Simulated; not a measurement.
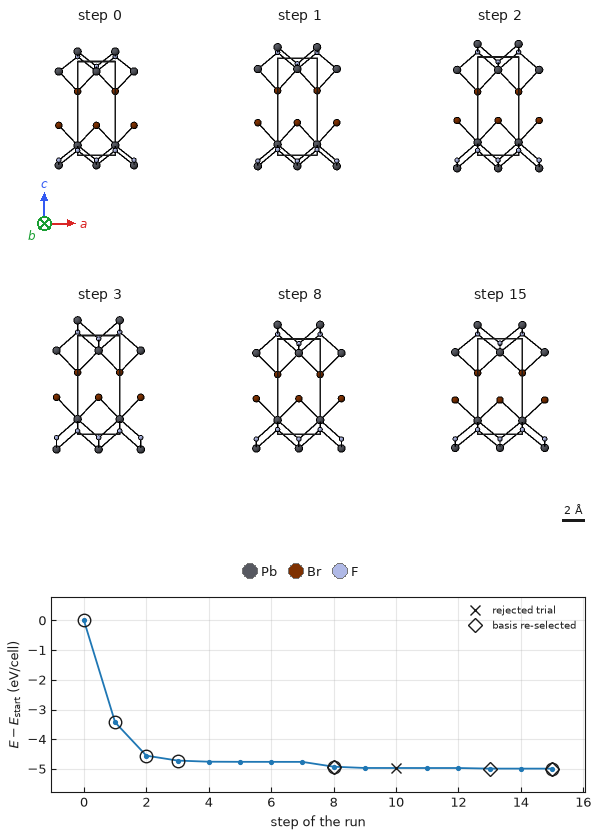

Frames of a relaxation of a crystal of PbBrF (built on the CrClO-59 type type), marked on the history of the run. A ball-and-stick model of the cell of the calculation, seen along the b axis.

Level of theory: DFT, PBEsol, plane waves, PAW. (plane-wave cutoff 420 eV; k-point mesh 6 × 6 × 4; occupations fermi dirac; smearing width 0.03 eV; no spin polarisation; cell and atoms relaxed; force threshold 0.01 eV/Å; at most 120 steps)

Question: Describe the path.

Answer: The energy falls by 4.992 eV per cell of the calculation in 11 accepted moves (15 points after the start). The largest force component goes from 3.7 to 0.005 eV/Å. The pressure goes from 34.04 to 0.01 GPa. The line search rejected the trial step at point 10 of the run, counted from 0. At 3 points the geometry stayed and the basis and grid were re-selected for the new cell (energy shift of 0.162 eV per cell of the calculation at most each time). The largest moves relative to the cell, 0.36 Å, are those of Br atoms. By element the largest moves are Br 0.36 Å, Pb 0.32 Å, F 0.04 Å. The drawn cell changes as follows: a 3.541 → 4.214 Å (+19.0 %), b 4.292 → 4.659 Å (+8.5 %), c 8.828 → 9.000 Å (+1.9 %); the volume changes by +31.7 %. Near-neighbour distances that change, for instance: F–Pb 2.255 → 2.715 Å, Br–Pb 2.580 → 2.871 Å, F–Pb 2.198 → 2.478 Å. Among the angles between lasting bonds that change: F–Pb–F 155.0° → 140.2°, Pb–F–Pb 155.0° → 140.2°, Br–Pb–Br 86.7° → 94.4°. The space group stays Pmmn (No. 59). Cost: 59 s on 2 threads of Intel(R) Xeon(R) 6975P-C (Granite Rapids) (shared host), peak memory 0.64 GiB. Energy changes below include the shifts from bases selected anew. From step 0 to 1: Br atoms move most (0.16 Å), volume +13.1 %, energy −3.433 eV per cell of the calculation. From step 1 to 2: Pb atoms move most (0.18 Å), volume +7.0 %, energy −1.123 eV per cell of the calculation. From step 2 to 3: Pb atoms move most (0.20 Å), volume +1.4 %, energy −0.165 eV per cell of the calculation. From step 3 to 8: F atoms move most (0.14 Å), volume +0.3 %, energy −0.206 eV per cell of the calculation. From step 8 to 15: Br atoms move most (0.14 Å), volume +7.0 %, energy −65.2 meV per cell of the calculation.

```tsv
step	E − E(0), meV/atom	largest force component, eV/Å	pressure, GPa	volume, Å³/atom	note
0	0.00	3.7274	34.04	22.367	
1	-572.17	1.7677	12.64	25.296	
2	-759.28	0.7319	3.81	27.074	
3	-786.73	0.1672	0.01	27.442	
4	-793.14	0.0697	-0.38	27.769	
5	-793.84	0.0518	0.07	27.452	
6	-794.02	0.0188	-0.06	27.575	
7	-794.13	0.0028	0.02	27.532	
8	-821.11	0.0112	1.39	27.532	same geometry, new basis
9	-828.33	0.0403	0.45	28.831	
10	-826.29	0.0550	-0.45	29.908	rejected
11	-828.60	0.0090	0.05	29.413	
12	-828.57	0.0035	-0.03	29.436	
13	-831.88	0.0037	0.03	29.436	same geometry, new basis
14	-831.95	0.0051	0.01	29.449	
15	-831.98	0.0050	0.01	29.449	same geometry, new basis
```
